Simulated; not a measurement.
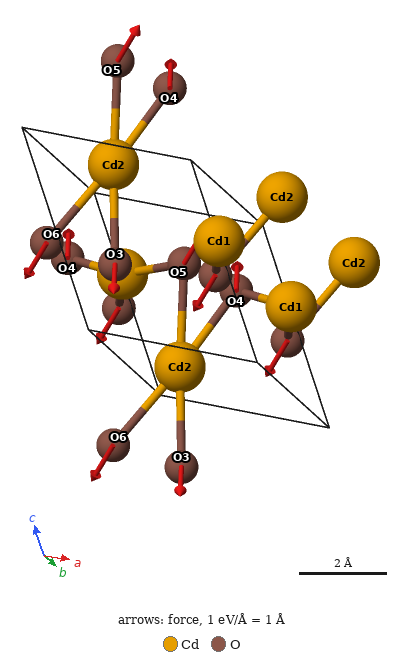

Starting geometry of a crystal of CdO$_{2}$ (built on the random type) (coarse preliminary run) with the computed forces as red arrows. Style: ball-and-stick. Shown: the cell of the calculation, from a free direction.

Case: random cell with space group I4_1 (No. 80).

Theory: DFT PBE, scalar-relativistic, plane waves, PAW.

The input:
```yaml
crystal:
  lattice:
    - [-2.7149200844, 2.7149200844, 3.0964603289]
    - [2.7149200844, -2.7149200844, 3.0964603289]
    - [2.7149200844, 2.7149200844, -3.0964603289]
  atoms:
    - { symbol: Cd, position: [0.1298343568, 0.6298343568, 0.5] }
    - { symbol: Cd, position: [0.3798343568, 0.3798343568, 0.0] }
    - { symbol: O, position: [0.25, 0.1666666667, 0.4166666667] }
    - { symbol: O, position: [0.75, 0.8333333333, 0.5833333333] }
    - { symbol: O, position: [0.5833333333, 0.5, 0.5833333333] }
    - { symbol: O, position: [0.9166666667, 0.0, 0.4166666667] }
basis:
  ecutwfc: 420
kpoints:
  mp_grid: { grid: [4, 4, 4] }
hamiltonian:
  xc: pbe
scf:
  occupations: { method: gaussian, width: 0.1 }
  lower_state_search: "off"
output:
  forces: true
  stress: true
  eigenvalues: true
relax:
  adjacent_minimum: "off"
  f_tol: 0.04
  max_steps: 70
  cell: { stress_tol: 0.4 }
```

Command:
```bash
dft run input.yaml --threads 1 --pin off --max-ram 2560MiB --backend cpu --events-out ev --progress --plain --runs-dir out
```

Is this structure relaxed? If not, where do the atoms go?

It isn't relaxed: the largest force vector, on O atoms, is 1.17 eV/Å. Measured relative to the changing cell, the final displacements run against the starting forces (cosine between the two patterns −0.97). After 23 accepted moves (27 points after the start) the energy has fallen by 2.561 eV per cell of the calculation. The largest force component goes from 1.2 to 0.01 eV/Å. The pressure goes from 7.62 to 0.05 GPa. The line search rejected the trial steps at points 16, 24 of the run, counted from 0. The SCF was repeated twice at an unchanged geometry on a basis and grid sized afresh for the cell, which shifted the energy by 0.415 eV per cell of the calculation at most. The largest moves relative to the cell, 0.59 Å, are those of O3, O4, O5 and O6. O4 goes roughly along [0 −1 −1]. By element the largest moves are O 0.59 Å, Cd 0.11 Å. The drawn cell changes as follows: a = b = c 4.933 → 5.610 Å (+13.7 %), α 113.2° → 119.2°, β 113.2° → 119.2°, γ 102.2° → 91.4°; the volume changes by +38.3 %. Near-neighbour distances that change, for instance: Cd1–O5 2.382 → 2.144 Å, Cd1–O3 2.401 → 2.209 Å. Bond angles that change, for instance: O3–Cd1–O4 140.9° → 115.1°, Cd1–O3–Cd2 81.6° → 104.8°, O5–Cd1–O6 143.6° → 137.7°. The space group stays I4_1 (No. 80). The run took of the order of 5 core-minutes on a shared host.
